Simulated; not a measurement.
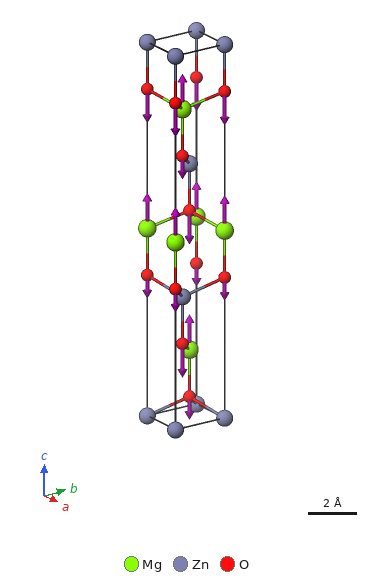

Phonons of solid MgZnO2 (a generated structure), at the zone centre. The optical levels lie at 118 (×2), 319, 361 (×2), 454, 502 (×2), 525 cm⁻¹. One mode is drawn. Displacements are drawn as purple arrows; their common scale and sign are arbitrary. Style: ball-and-stick. Shown: the conventional cell (3 times the calculation's cell), slightly off an axis. Lengths and directions refer to the drawn axes.

These are results of an electronic-structure code, DFT PBE, scalar-relativistic, plane waves, PAW, not measurements. (plane-wave cutoff 420 eV; k-point mesh 12 × 12 × 12; occupations fixed; no spin polarisation)

Frequencies are those without the non-analytic (LO–TO) term.

Q: Which of these frequencies is the drawn mode's?

A: The level at 454 cm⁻¹. This is the A₁ mode, optical level 4 of 6, counted from below, infrared- and Raman-active by symmetry. The Zn atoms hardly move; all motion is along c; it stretches short Mg–O bonds (1.99 Å); the kinetic energy is shared as Mg 51 %, O 49 %. Its infrared intensity is 14 (D/Å)²/amu.

The PBE phonon run behind this took 19 min (wall time) on one thread of Intel Xeon at 2.7 GHz, with a peak memory of 1.9 GiB. The command was `dft run input.yaml --threads 1 --pin off --max-ram 2560MiB --backend cpu --events-out ev --progress --plain --runs-dir out`. The host was shared, and the program was a development build.
